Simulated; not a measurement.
Hg (P6/mmm, No. 191): the geometry relaxed with the program, DFT, RPBE, plane waves (420 eV) with PAW, scalar-relativistic; the starting structure was generated, so it need not be a known form of this composition.

```cif
data_structure
_symmetry_space_group_name_H-M 'P6/mmm'
_symmetry_Int_Tables_number 191
_cell_length_a 8.4072
_cell_length_b 8.4072
_cell_length_c 5.1500
_cell_angle_alpha 90.000
_cell_angle_beta 90.000
_cell_angle_gamma 120.000
_cell_volume 315.24
loop_
_atom_site_label
_atom_site_type_symbol
_atom_site_symmetry_multiplicity
_atom_site_Wyckoff_symbol
_atom_site_fract_x
_atom_site_fract_y
_atom_site_fract_z
_atom_site_occupancy
Hg1 Hg 1 a 0.00000 0.00000 0.00000 1
Hg2 Hg 2 d 0.33333 0.66667 0.50000 1
```

### What will a HAADF-like image along [001] show? Simulation: incoherent imaging, intensity Z^1.6 per atom, probe width 1.30 Å, thin sample. The probe carries 25 % of its weight in a tail 2.5 times as wide. The display is stretched by a gamma of 0.65; percentages refer to the linear signal.

The columns repeat on a hexagonal net with a repeat of 4.85 Å (plane group p6mm). All columns are alike (Hg). The shortest distance between visible columns is 4.85 Å in projection. Along the beam the structure repeats every 5.15 Å (by the cell; the image doesn't show it).

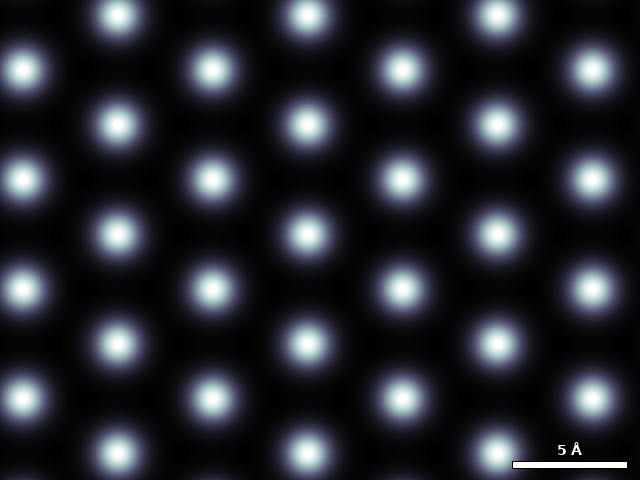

The simulated image.

Run time: the RPBE relaxation behind this (3 atoms in its input) took 2.8 min (wall time) on 2 threads of Arm Neoverse V1. The host was shared, and the program was a development build.
